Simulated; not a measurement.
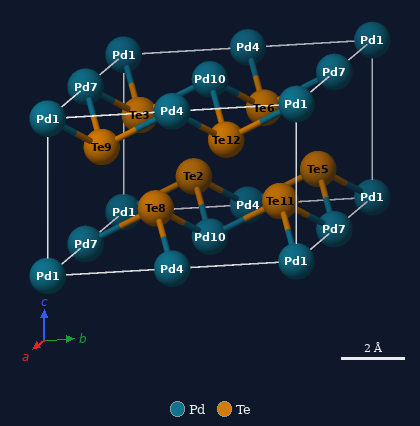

The structure as given in the input (ball-and-stick view of the cell of the calculation, seen slightly off an axis; atoms are numbered from 1 in the order of the input). Near neighbours in the crystal (not all of them lie inside the picture): Pd has 6 Te at 2.71 Å; Te has 3 Pd at 2.71 Å.

**Molecular dynamics of PdTe$_{2}$ (part 1 of 2)**

The run: molecular dynamics of PdTe$_{2}$ (P-3m1, 12 atoms in the cell). Method and program: DFT, PBE, plane waves, PAW.

The structure was built on a prototype by a generator. The run did not end well. The geometry comes from this level: r2scan-rvv10. It belongs to a series of runs on one base structure; here: NVT, Langevin thermostat at 800 K. Figures and captions count atoms from 1; the log counts them from 0 in places.

**What the program printed**
```
Warning: md: disabling space-group detection — thermal motion breaks the input geometry's symmetry, so no spatial operation reduces the k-mesh or symmetrises the density; time reversal is kept, so that k and −k are solved as one point where they differ and the mesh holds both, and exact exchange and, on two spinor components, a DFT+U term hold to it where the run has them: on two components no moment then forms, and a state that bears one, which a typed moment (crystal.atoms[].spin; refused beside efield: under a hybrid functional) reaches, can lie lower, under hf by electronvolts; crystal.symmetry.detect: false (a key that needs symmetry detection or time reversal refuses this as the deck is read) with time_reversal: false beside it drops time reversal too
Engine: dft, aarch64-unknown-linux-gnu
Pseudopotentials: kind: paw
Pseudopotential: Pd, paw, valence charge 18, recommended cutoff 420 eV (normal), Pd.paw
Pseudopotential: Te, paw, valence charge 16, recommended cutoff 420 eV (normal), Te.paw
Functional definition: PBE
  parameter kappa = 0.804
  parameter beta = 0.06672455060314922
  exchange = pbe_x(kappa = kappa, mu = beta*pi^2/3)
  correlation = pbe_c(beta = beta)
Crystal: 12 atoms, lattice volume = 295.033 Å³
Basis set: ecut = 420 eV, 5747 PW (Γ), exchange–correlation on 120×120×72 points (8 copies of the dense FFT grid, shifted against one another)
Bands: 120, of which v1, the nominal top of the filled ones, is band 100 counted from 1 (99 counted from 0)
Symmetry: 1 space group operations
k-points: 19 of 36 (time reversal used)
Non-local potential: Pd, projectors of the file, l = 0: 2, l = 1: 2, l = 2: 2, l = 3: 1
Non-local potential: Te, projectors of the file, l = 0: 2, l = 1: 2, l = 2: 2, l = 3: 2
PAW form: soft (Blöchl's): semilocal exchange-correlation on the pseudo side does not see the compensation charge
PAW one-centre angular grid: Pd, 590 points (default); XC on 64 Gauss nodes
PAW one-centre angular grid: Te, 590 points (default); XC on 64 Gauss nodes
Initial density: superposition of atomic densities (neutral atoms: chi_scale 0, normalization atom), corrected by the library's trained network
Initial wavefunctions: pseudopotential atomic-orbital guess
Functional: x = pbe(κ = 0.804, μ = 0.2195149727645171), c = pbe(β = 0.06672455060314922)
SCF iter   1: F=—  HF=-83734.948541 eV  |F-HF|=—  |Δ(HF+E_count)|=         —  Δρ=2.41e-3  dr2=2.04e-2  ethr=1.77e-3  ⟨swp⟩=6.1  Hψ=8549  notcnv=0  defer=49
preconditioner: auto → LDOS  [metal: Δε(μ)=0.035 eV  Ē_g=8.727 eV  σ=0.069 eV  W_gap=0.13  n_scr=70 (ndim 8)  ℏωp=20.3 eV  f_vac=0.013  D(μ)=6.84/eV (n_scr^D=44)  β→1.0]
SCF iter   2: F=—  HF=-83734.951881 eV  |F-HF|=—  |Δ(HF+E_count)|=   3.34e-3  Δρ=6.81e-4  dr2=9.58e-4  ethr=1.02e-5  ⟨swp⟩=2.0  Hψ=3605  notcnv=0  defer=100
SCF iter   3: F=—  HF=-83734.952003 eV  |F-HF|=—  |Δ(HF+E_count)|=   1.22e-4  Δρ=4.22e-4  dr2=5.16e-4  ethr=4.79e-7  ⟨swp⟩=2.1  Hψ=4094  notcnv=0  defer=100
SCF iter   4: F=—  HF=-83734.951895 eV  |F-HF|=—  |Δ(HF+E_count)|=   1.08e-4  Δρ=1.65e-4  dr2=6.40e-5  ethr=2.58e-7  ⟨swp⟩=3.0  Hψ=4170  notcnv=0  defer=100
SCF iter   5: F=—  HF=-83734.951968 eV  |F-HF|=—  |Δ(HF+E_count)|=   7.32e-5  Δρ=3.57e-5  dr2=3.04e-6  ethr=3.20e-8  ⟨swp⟩=2.0  Hψ=2712  notcnv=0  defer=100
SCF iter   6: F=—  HF=-83734.952171 eV  |F-HF|=—  |Δ(HF+E_count)|=   2.03e-4  Δρ=6.42e-6  dr2=1.15e-7  ethr=1.52e-9  ⟨swp⟩=2.2  Hψ=3988  notcnv=0  defer=100
SCF iter   7: F=-83734.952171 eV  HF=-83734.952171 eV  |F-HF|=1.41e-9  |Δ(HF+E_count)|=   1.17e-8  Δρ=1.03e-6  dr2=1.90e-9  ethr=6.00e-12  ⟨swp⟩=5.0  Hψ=7578  notcnv=0
SCF 1 converged in 7 iterations: F = -83734.952171 eV  dr2 = 1.90e-9
  greatest PAW one-centre occupation: 0.999 electrons in one spin orbital (limit 2), on the Pd atom at site 0 (counted from 0), in its partial waves of l = 0
md step     0: t =     0.00 fs  T =   733.3 K  F+E_penalty+E_count = -83734.95217053 eV  E_kin = 1.137488 eV  (7 SCF iters)
Initial density: handed on by an earlier stage of this run
Initial wavefunctions: those handed on with the density
iter 1 solved again at ethr=1.15e-6 eV; its pass at ethr=3.10e-3 eV (dr2=2.31e-3 eV) is discarded
SCF iter   1: F=—  HF=-83734.948099 eV  |F-HF|=—  |Δ(HF+E_count)|=         —  Δρ=1.21e-3  dr2=1.89e-3  ethr=1.15e-6  ⟨swp⟩=3.3  Hψ=11204  notcnv=0  defer=3
preconditioner: auto → LDOS  [metal: Δε(μ)=0.010 eV  Ē_g=8.739 eV  σ=0.069 eV  W_gap=0.04  n_scr=70 (ndim 8)  ℏωp=20.3 eV  f_vac=0.010  D(μ)=6.83/eV (n_scr^D=44)  β→1.0]
SCF iter   2: F=—  HF=-83734.948228 eV  |F-HF|=—  |Δ(HF+E_count)|=   1.29e-4  Δρ=5.70e-4  dr2=1.62e-3  ethr=9.44e-7  ⟨swp⟩=2.0  Hψ=4151  notcnv=0  defer=3
SCF iter   3: F=—  HF=-83734.947740 eV  |F-HF|=—  |Δ(HF+E_count)|=   4.89e-4  Δρ=1.28e-4  dr2=4.14e-5  ethr=8.11e-7  ⟨swp⟩=2.0  Hψ=4015  notcnv=0  defer=3
SCF iter   4: F=—  HF=-83734.947833 eV  |F-HF|=—  |Δ(HF+E_count)|=   9.35e-5  Δρ=2.91e-5  dr2=2.41e-6  ethr=2.07e-8  ⟨swp⟩=2.0  Hψ=3886  notcnv=0  defer=3
SCF iter   5: F=—  HF=-83734.948023 eV  |F-HF|=—  |Δ(HF+E_count)|=   1.89e-4  Δρ=6.68e-6  dr2=1.30e-7  ethr=1.20e-9  ⟨swp⟩=2.0  Hψ=3890  notcnv=0  defer=3
SCF iter   6: F=—  HF=-83734.948023 eV  |F-HF|=—  |Δ(HF+E_count)|=   4.00e-8  Δρ=2.23e-6  dr2=1.43e-8  ethr=6.00e-12  ⟨swp⟩=5.0  Hψ=7740  notcnv=0
SCF iter   7: F=-83734.948023 eV  HF=-83734.948023 eV  |F-HF|=1.46e-11  |Δ(HF+E_count)|=   5.11e-9  Δρ=7.83e-7  dr2=1.51e-9  ethr=6.00e-12  ⟨swp⟩=4.0  Hψ=6960  notcnv=0
SCF 2 converged in 7 iterations: F = -83734.948023 eV  dr2 = 1.51e-9
  greatest PAW one-centre occupation: 0.999 electrons in one spin orbital (limit 2), on the Pd atom at site 3 (counted from 0), in its partial waves of l = 0
md step     1: t =     2.00 fs  T =   811.5 K  F+E_penalty+E_count = -83734.94802256 eV  E_kin = 1.258801 eV  (7 SCF iters)
[... from here on the SCF iterations and repeated set-up lines of each step are left out, up to the last step ...]
SCF 3 converged in 7 iterations: F = -83734.938978 eV  dr2 = 1.61e-9
md step     2: t =     4.00 fs  T =   766.0 K  F+E_penalty+E_count = -83734.93897788 eV  E_kin = 1.188131 eV  (7 SCF iters)
SCF 4 converged in 7 iterations: F = -83734.924850 eV  dr2 = 1.58e-9
md step     3: t =     6.00 fs  T =   755.2 K  F+E_penalty+E_count = -83734.92485019 eV  E_kin = 1.171360 eV  (7 SCF iters)
SCF 5 converged in 7 iterations: F = -83734.906327 eV  dr2 = 1.64e-9
md step     4: t =     8.00 fs  T =   759.2 K  F+E_penalty+E_count = -83734.90632747 eV  E_kin = 1.177563 eV  (7 SCF iters)
SCF 6 converged in 5 iterations: F = -83734.884540 eV  dr2 = 2.17e-9
md step     5: t =    10.00 fs  T =   691.1 K  F+E_penalty+E_count = -83734.88454019 eV  E_kin = 1.071950 eV  (5 SCF iters)
SCF 7 converged in 5 iterations: F = -83734.859982 eV  dr2 = 1.14e-9
md step     6: t =    12.00 fs  T =   698.1 K  F+E_penalty+E_count = -83734.85998158 eV  E_kin = 1.082888 eV  (5 SCF iters)
SCF 8 converged in 5 iterations: F = -83734.831411 eV  dr2 = 2.07e-9
md step     7: t =    14.00 fs  T =   715.9 K  F+E_penalty+E_count = -83734.83141081 eV  E_kin = 1.110513 eV  (5 SCF iters)
SCF 9 converged in 5 iterations: F = -83734.798855 eV  dr2 = 9.91e-10
md step     8: t =    16.00 fs  T =   654.1 K  F+E_penalty+E_count = -83734.79885511 eV  E_kin = 1.014589 eV  (5 SCF iters)
SCF 10 converged in 5 iterations: F = -83734.764534 eV  dr2 = 1.93e-9
md step     9: t =    18.00 fs  T =   566.5 K  F+E_penalty+E_count = -83734.76453436 eV  E_kin = 0.878691 eV  (5 SCF iters)
SCF 11 converged in 7 iterations: F = -83734.727883 eV  dr2 = 1.15e-9
md step    10: t =    20.00 fs  T =   663.2 K  F+E_penalty+E_count = -83734.72788287 eV  E_kin = 1.028731 eV  (7 SCF iters)
SCF 12 converged in 5 iterations: F = -83734.687979 eV  dr2 = 4.74e-9
md step    11: t =    22.00 fs  T =   657.0 K  F+E_penalty+E_count = -83734.68797912 eV  E_kin = 1.019156 eV  (5 SCF iters)
SCF 13 converged in 5 iterations: F = -83734.644990 eV  dr2 = 2.29e-9
md step    12: t =    24.00 fs  T =   690.5 K  F+E_penalty+E_count = -83734.64498974 eV  E_kin = 1.070974 eV  (5 SCF iters)
SCF 14 converged in 5 iterations: F = -83734.597131 eV  dr2 = 9.59e-10
md step    13: t =    26.00 fs  T =   713.7 K  F+E_penalty+E_count = -83734.59713144 eV  E_kin = 1.107006 eV  (5 SCF iters)
SCF 15 converged in 5 iterations: F = -83734.547916 eV  dr2 = 3.88e-9
md step    14: t =    28.00 fs  T =   685.0 K  F+E_penalty+E_count = -83734.54791603 eV  E_kin = 1.062586 eV  (5 SCF iters)
SCF 16 converged in 5 iterations: F = -83734.500153 eV  dr2 = 1.47e-9
md step    15: t =    30.00 fs  T =   653.5 K  F+E_penalty+E_count = -83734.50015316 eV  E_kin = 1.013654 eV  (5 SCF iters)
SCF iter   1: F=—  HF=-83734.453256 eV  |F-HF|=—  |Δ(HF+E_count)|=         —  Δρ=1.37e-4  dr2=2.42e-5  ethr=1.44e-7  ⟨swp⟩=4.1  Hψ=6947  notcnv=0  defer=104
preconditioner: auto → LDOS  [metal: Δε(μ)=0.015 eV  Ē_g=8.754 eV  σ=0.069 eV  W_gap=0.06  n_scr=70 (ndim 8)  ℏωp=20.3 eV  f_vac=0.011  D(μ)=6.45/eV (n_scr^D=44)  β→1.0]
SCF iter   2: F=—  HF=-83734.453260 eV  |F-HF|=—  |Δ(HF+E_count)|=   4.27e-6  Δρ=5.05e-5  dr2=1.05e-5  ethr=1.21e-8  ⟨swp⟩=2.0  Hψ=4454  notcnv=0  defer=104
SCF iter   3: F=—  HF=-83734.453435 eV  |F-HF|=—  |Δ(HF+E_count)|=   1.75e-4  Δρ=1.32e-5  dr2=5.15e-7  ethr=5.27e-9  ⟨swp⟩=2.2  Hψ=4004  notcnv=0  defer=104
SCF iter   4: F=—  HF=-83734.453435 eV  |F-HF|=—  |Δ(HF+E_count)|=   1.26e-7  Δρ=2.68e-6  dr2=1.91e-8  ethr=2.58e-10  ⟨swp⟩=2.0  Hψ=3665  notcnv=0  defer=104
SCF iter   5: F=-83734.453435 eV  HF=-83734.453435 eV  |F-HF|=4.37e-10  |Δ(HF+E_count)|=   4.28e-9  Δρ=7.69e-7  dr2=1.67e-9  ethr=6.00e-12  ⟨swp⟩=5.0  Hψ=7470  notcnv=0
SCF 17 converged in 5 iterations: F = -83734.453435 eV  dr2 = 1.67e-9
md step    16: t =    32.00 fs  T =   653.5 K  F+E_penalty+E_count = -83734.45343487 eV  E_kin = 1.013658 eV  (5 SCF iters)
SCF iter   1: F=—  HF=-83734.409079 eV  |F-HF|=—  |Δ(HF+E_count)|=         —  Δρ=1.75e-4  dr2=4.16e-5  ethr=1.21e-7  ⟨swp⟩=4.0  Hψ=6960  notcnv=0  defer=104
preconditioner: auto → LDOS  [metal: Δε(μ)=0.013 eV  Ē_g=8.749 eV  σ=0.069 eV  W_gap=0.05  n_scr=70 (ndim 8)  ℏωp=20.3 eV  f_vac=0.011  D(μ)=6.39/eV (n_scr^D=44)  β→1.0]
SCF iter   2: F=—  HF=-83734.409079 eV  |F-HF|=—  |Δ(HF+E_count)|=   4.80e-7  Δρ=5.57e-5  dr2=1.34e-5  ethr=2.08e-8  ⟨swp⟩=2.0  Hψ=4416  notcnv=0  defer=104
SCF iter   3: F=—  HF=-83734.409261 eV  |F-HF|=—  |Δ(HF+E_count)|=   1.82e-4  Δρ=1.41e-5  dr2=6.18e-7  ethr=6.70e-9  ⟨swp⟩=2.0  Hψ=3975  notcnv=0  defer=104
```

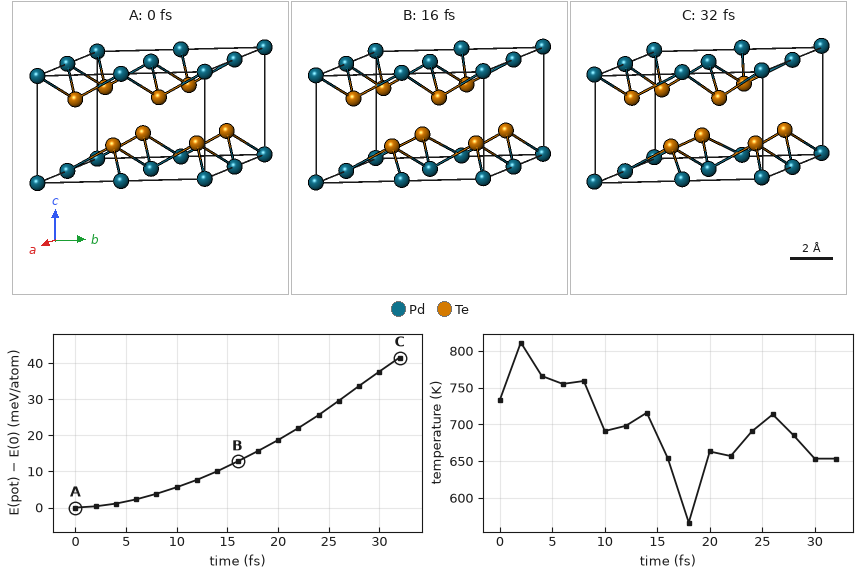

Frames of the molecular dynamics (ball-and-stick, simulation cell, seen slightly off an axis) above the curves, on which the letters mark them. The trajectory kept here has 17 frames over 32 fs. The temperature starts at 733 K, ranges from 566 to 812 K and averages 660 K over the second half. The potential energy ends 41.6 meV/atom above its first value. With the common drift removed, the root-mean-square displacement is 0.11 Å.

```
Step cancelled. What follows is not a result of the run: it is the report of the last solve that finished, which converged after 5 SCF iterations.
Free energy (F): -83734.453435 eV
Harris-Foulkes:  -83734.453435 eV  (|F-HF|=4.37e-10)
Internal energy: -83734.352396 eV  (E = F + TS)
E sigma→0 (E₀):  -83734.402915 eV
Entropy (-TS):   -0.101039 eV (-8.420 meV/atom)
Fermi energy:    12.778361 eV
--- Per-component energies (eV) ---
  E_band       = -2774.924659
  E_kinetic    = 3506.481477
  E_local      = -19321.711399  (includes V_loc(G=0)·N_el)
  E_nonlocal   = -1615.861861
  E_hartree    = 10350.386059
  E_xc         = -1673.573016
  E_vxc        = -1686.040888  (∫ρ·V_xc dr)
  E_paw        = -52300.476209  (= ΣΔE_a)
  E_vpaw       = -4358.562493  (= ΣTr[D̂ρ^β])
  E_aug_tail   = -0.000676  (compensation charges beyond the density's cutoff)
  E_ewald      = -22679.596772
  E_smearing   = -0.101039  (= −TS)
  E_closure    = 0.000000  (closes the sum)
  Σ components = -83734.453435   (vs F -83734.453435, Δ=0.00e0)
--- Forces (eV/Å), atoms counted from 1 ---
  atom   1  Pd     1.35465160     1.30816828    -0.29579814
  atom   2  Te     0.07277443    -0.27554595     0.49813275
  atom   3  Te    -0.65858750     0.02963272     0.14608567
  atom   4  Pd     0.04926954    -1.05948473    -0.63845645
  atom   5  Te    -0.56866972     0.45912203     0.32372805
  atom   6  Te     0.00470540     0.54721248    -0.43104432
  atom   7  Pd     0.47533329    -0.25199346     0.09157231
  atom   8  Te     0.10207902     0.03355083     0.50614359
  atom   9  Te     0.06556719     0.52682613    -0.42599306
  atom  10  Pd    -0.11640885    -0.03535085    -0.20603651
  atom  11  Te    -0.78115443    -0.44670614     0.63733621
  atom  12  Te     0.00040406    -0.83543316    -0.20563296
  max |Σ_I F_I| component: 3.71e-5 eV/Å
End of that report.
Error: SIGTERM received: cancelled by the caller after 3 completed SCF iterations
```

**Trajectory as extended XYZ (Å, eV, eV/Å), 17 frames, from step=0 to step=16**
```
12
Lattice="8.1073 0.0000 0.0000 -4.0536 7.0211 0.0000 0.0000 0.0000 5.1831" Properties=species:S:1:pos:R:3:forces:R:3 step=0 time_fs=0.0 energy=-83734.95217 temperature=733.3
Pd    0.0000    0.0000    0.0000    0.0000   0.0000   0.0000
Te    0.0000    2.3404    1.3640    0.0000   0.0000   0.1235
Te    2.0268    1.1702    3.8191    0.0000   0.0000  -0.1235
Pd   -2.0268    3.5106    0.0000    0.0000   0.0000   0.0000
Te   -2.0268    5.8509    1.3640    0.0000   0.0000   0.1235
Te    0.0000    4.6807    3.8191    0.0000   0.0000  -0.1235
Pd    4.0536    0.0000    0.0000    0.0000   0.0000   0.0000
Te    4.0536    2.3404    1.3640    0.0000   0.0000   0.1235
Te    6.0805    1.1702    3.8191    0.0000   0.0000  -0.1235
Pd    2.0268    3.5106    0.0000    0.0000   0.0000   0.0000
Te    2.0268    5.8509    1.3640    0.0000   0.0000   0.1235
Te    4.0536    4.6807    3.8191    0.0000   0.0000  -0.1235
12
Lattice="8.1073 0.0000 0.0000 -4.0536 7.0211 0.0000 0.0000 0.0000 5.1831" Properties=species:S:1:pos:R:3:forces:R:3 step=1 time_fs=2.0 energy=-83734.94802 temperature=811.5
Pd   -0.0065   -0.0053    0.0021    0.0927   0.0716  -0.0184
Te   -0.0023    2.3405    1.3560    0.0156  -0.0026   0.1577
Te    2.0336    1.1692    3.8146   -0.0639  -0.0128  -0.1062
Pd   -2.0300    3.5186    0.0094    0.0103  -0.0706  -0.0744
Te   -2.0233    5.8561    1.3682   -0.0402   0.0106   0.1377
Te   -0.0009    4.6723    3.8205    0.0052   0.0225  -0.1259
Pd    4.0491   -0.0039   -0.0006    0.0461  -0.0030  -0.0010
Te    4.0514    2.3400    1.3565    0.0045  -0.0037   0.1690
Te    6.0775    1.1634    3.8253   -0.0015   0.0531  -0.1378
Pd    2.0304    3.5109   -0.0011   -0.0212   0.0007  -0.0119
Te    2.0281    5.8534    1.3646   -0.0394  -0.0212   0.1419
Te    4.0562    4.6872    3.8197   -0.0082  -0.0445  -0.1307
12
Lattice="8.1073 0.0000 0.0000 -4.0536 7.0211 0.0000 0.0000 0.0000 5.1831" Properties=species:S:1:pos:R:3:forces:R:3 step=2 time_fs=4.0 energy=-83734.93898 temperature=766.0
Pd   -0.0136   -0.0121    0.0043    0.1862   0.1563  -0.0318
Te   -0.0046    2.3400    1.3488    0.0268  -0.0069   0.1877
Te    2.0401    1.1673    3.8101   -0.1265  -0.0162  -0.0874
Pd   -2.0345    3.5269    0.0187    0.0325  -0.1426  -0.1461
Te   -2.0202    5.8605    1.3723   -0.0818   0.0225   0.1553
Te   -0.0016    4.6634    3.8221    0.0079   0.0432  -0.1277
Pd    4.0439   -0.0087   -0.0011    0.0975  -0.0014  -0.0029
Te    4.0494    2.3388    1.3493    0.0048  -0.0085   0.2153
Te    6.0747    1.1572    3.8317   -0.0064   0.0998  -0.1535
Pd    2.0337    3.5117   -0.0006   -0.0408  -0.0088  -0.0345
Te    2.0287    5.8555    1.3656   -0.0803  -0.0416   0.1637
Te    4.0584    4.6940    3.8198   -0.0198  -0.0960  -0.1382
12
Lattice="8.1073 0.0000 0.0000 -4.0536 7.0211 0.0000 0.0000 0.0000 5.1831" Properties=species:S:1:pos:R:3:forces:R:3 step=3 time_fs=6.0 energy=-83734.92485 temperature=755.2
Pd   -0.0208   -0.0193    0.0069    0.2787   0.2469  -0.0430
Te   -0.0072    2.3405    1.3417    0.0374  -0.0174   0.2178
Te    2.0464    1.1638    3.8071   -0.1877  -0.0100  -0.0742
Pd   -2.0395    3.5353    0.0274    0.0568  -0.2155  -0.2136
Te   -2.0163    5.8637    1.3763   -0.1252   0.0421   0.1758
Te   -0.0026    4.6544    3.8243    0.0128   0.0667  -0.1309
Pd    4.0396   -0.0123   -0.0011    0.1456  -0.0117  -0.0063
Te    4.0478    2.3375    1.3425    0.0057  -0.0108   0.2643
Te    6.0717    1.1512    3.8373   -0.0080   0.1430  -0.1691
Pd    2.0371    3.5125    0.0010   -0.0625  -0.0201  -0.0644
Te    2.0292    5.8578    1.3664   -0.1214  -0.0623   0.1905
Te    4.0600    4.7008    3.8200   -0.0322  -0.1508  -0.1469
```

Cost: the PBE dynamics run behind this (12 atoms in its input) was stopped at its time limit after 7.6 min of wall time on 4 threads of Arm Neoverse N1, with a peak memory of 1.6 GiB. The command was `dft run input.yaml --threads 4 --pin off --max-ram 3686MiB --backend cpu --events-out ev --progress --plain --runs-dir out`. The host was shared with other jobs. The program was a development build.
